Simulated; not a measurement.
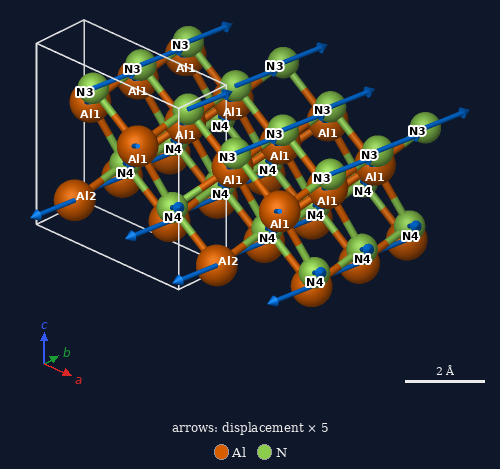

This is a relaxation of crystalline AlN (a generated structure, set up in Cc) (coarse preliminary run). The starting structure is drawn; blue arrows show the displacements (the part carried along by the change of the cell is left out), 5 times their true length.

The picture is a ball-and-stick view of the conventional cell (2 times the calculation's cell), repeated 2 × 3 × 1 with one cell outlined, seen slightly off an axis. Lengths and directions refer to the drawn axes.

Computed with DFT PBE, scalar-relativistic, plane waves, PAW. Settings: plane-wave cutoff 420 eV; k-point mesh 8 × 8 × 4; occupations gaussian; smearing width 0.1 eV; no spin polarisation; cell and atoms relaxed; force threshold 0.04 eV/Å; at most 70 steps.

Question: Describe the change and its energy.

Answer: The largest moves relative to the cell, 0.29 Å, are those of Al1, Al2, N3 and N4. Al2 goes roughly along [−1 −3 −1]. Largest moves by element: Al 0.29 Å, N 0.29 Å. The volume changes by +15.5 %, with a 4.186 → 4.985 Å (+19.1 %), b 3.115 → 2.879 Å (−7.6 %), c 4.741 → 4.985 Å (+5.1 %), β 109.2° → 109.5°. Among the contacts that change: Al1–N4 2.602 → 2.035 Å, Al1–N3 1.871 → 2.035 Å, Al1–N4 (another image) 1.875 → 2.035 Å. New near contacts form: Al1–N4 (2.60 → 2.04 Å), Al2–N3 (2.60 → 2.04 Å). Bond angles that change, for instance: N3–Al2–N4 114.5° → 90.0°, Al1–N4–Al2 114.5° → 90.0°, N3–Al2–N4 156.7° → 180.0°. The space group (tolerance 0.01 Å) goes from Cc (No. 9) to Fm-3m (No. 225). The energy falls by 705 meV per atom in 7 accepted moves (9 points after the start). The largest force component goes from 0.89 to 0.00016 eV/Å. Pressure: 73.18 GPa at the start and 0.01 GPa at the end. The SCF was repeated twice at an unchanged geometry on a basis and grid sized afresh for the cell, which shifted the energy by 26.4 meV per atom at most.

Timing: the PBE cell relaxation behind this (4 atoms in its input) took 1.7 min of wall time on one thread of Intel Xeon at 2.5 GHz (Skylake/Cascade Lake), with a peak memory of 0.35 GiB. Launch command: `dft run input.yaml --threads 1 --pin off --max-ram 2560MiB --backend cpu --events-out ev --progress --plain --runs-dir out`. The host was shared, and the program was a development build.
